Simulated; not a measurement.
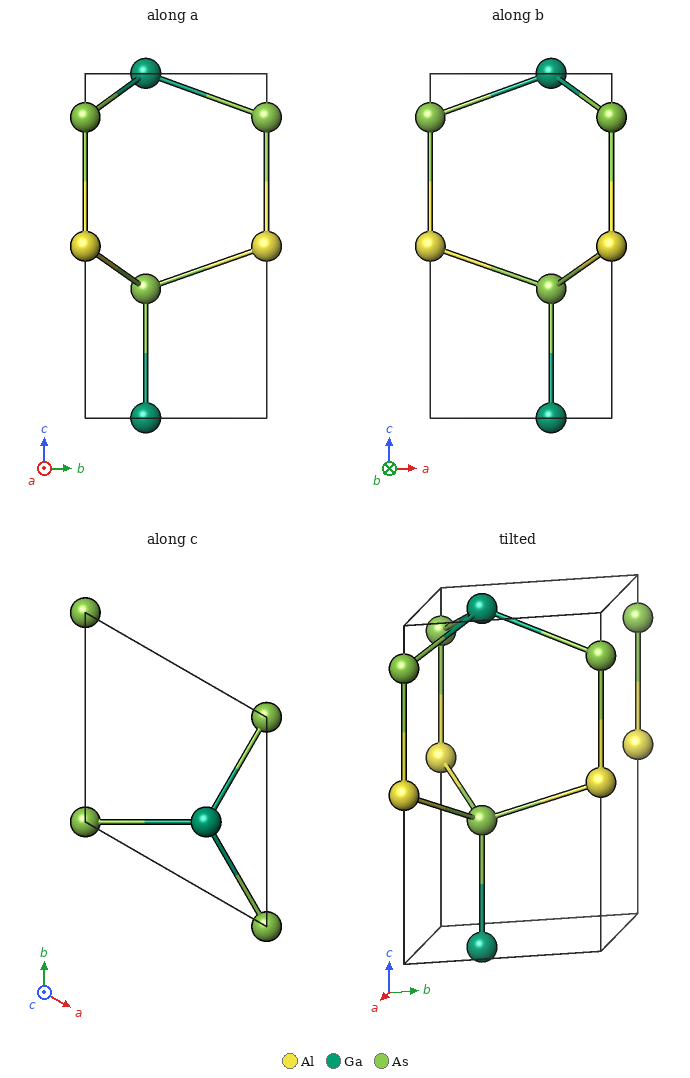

The image is a ball-and-stick drawing of a crystal, viewed along the a axis, along the b axis, along the c axis and slightly off an axis. The edges of the conventional unit cell are marked.

Lattice parameters: a = 4.046 Å, b = 4.046 Å, c = 6.660 Å, α = 90.00°, β = 90.00°, γ = 120.00°.

Record the structure as a table of Wyckoff sites, with free fractional coordinates to two decimals.

Answer. Space group P3m1 (No. 156).
```json
{"atom": "Al", "site": "1a", "x": "0.00", "y": "0.00", "z": "0.50"}
{"atom": "Ga", "site": "1c", "x": "0.6667", "y": "0.3333", "z": "0.00"}
{"atom": "As", "site": "1c", "x": "0.6667", "y": "0.3333", "z": "0.38"}
{"atom": "As", "site": "1a", "x": "0.00", "y": "0.00", "z": "0.87"}
```

It derives from a structure type filled with these elements by a generator (whether the compound takes this form wasn't checked). Earlier steps of the study may have refined or changed the cell and positions. It was the input of a calculation with the program.

The run behind this (4 atoms in its input, 2 SCF iterations) took 49 s of wall time on one thread of Intel Xeon Platinum 8488C (Sapphire Rapids), with a peak memory of 0.65 GiB. The host was shared, and the program was a development build.
